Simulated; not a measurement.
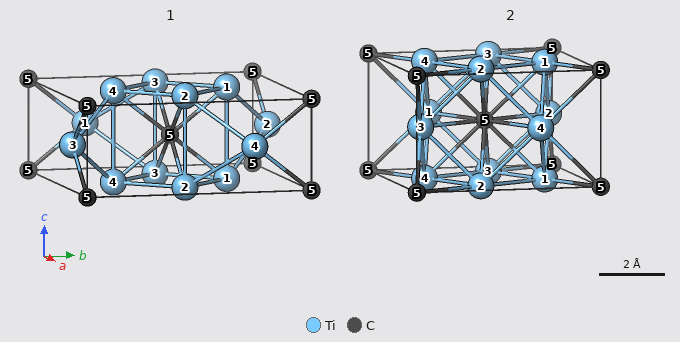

Two geometries of crystalline Ti4C (a generated structure, set up in I4/m) (coarse preliminary run), drawn at one scale. One is the start of a relaxation, the other its converged end. Style: ball-and-stick. Shown: the conventional cell (2 times the calculation's cell), slightly off an axis. Lengths and directions refer to the drawn axes.

Level of theory: DFT PBE, scalar-relativistic, plane waves, PAW. Set-up: plane-wave cutoff 420 eV; k-point mesh 6 × 6 × 6; occupations gaussian; smearing width 0.1 eV; no spin polarisation; cell and atoms relaxed; force threshold 0.04 eV/Å; at most 70 steps.

Which of the two is the end point?

Structure 1 is the relaxed one. The largest moves relative to the cell, 0.79 Å, are those of Ti1, Ti2, Ti3 and Ti4. Ti2 goes along [−1 2 0]. C stays in place. Cell: a = b 5.856 → 7.134 Å (+21.8 %), c 3.623 → 2.838 Å (−21.7 %). Volume +16.3 %. Among the contacts that change: Ti1–C5 2.620 → 3.979 Å, Ti1–Ti4 2.594 → 3.839 Å, Ti1–Ti4 (another image) 2.613 → 3.524 Å, Ti1–Ti1 3.623 → 2.838 Å. Near contacts open: Ti1–Ti4 (2.59 → 3.84 Å), Ti1–Ti4 (2.61 → 3.52 Å), Ti2–Ti3 (2.59 → 3.84 Å), Ti2–Ti3 (2.61 → 3.52 Å). The space group (tolerance 0.01 Å) goes from I4/m (No. 87) to I4/mmm (No. 139). After 16 accepted moves (19 points after the start) the energy has fallen by 2.828 eV per cell of the calculation. Largest force component: 1.7 eV/Å at the start, 0.00055 eV/Å at the end. Pressure: 19.86 GPa at the start and −0.11 GPa at the end. The line search rejected the trial step at point 7 of the run, counted from 0. At 2 points the geometry stayed and the basis and grid were re-selected for the new cell (energy shift of 0.222 eV per cell of the calculation at most each time).

Cost: the PBE cell relaxation behind this (5 atoms in its input) took 2.1 min on one thread of Intel Xeon at 2.7 GHz, with a peak memory of 0.43 GiB. Command: `dft run input.yaml --threads 1 --pin off --max-ram 2560MiB --backend cpu --events-out ev --progress --plain --runs-dir out`. The host was shared, so the time is rough. The program was a development build.
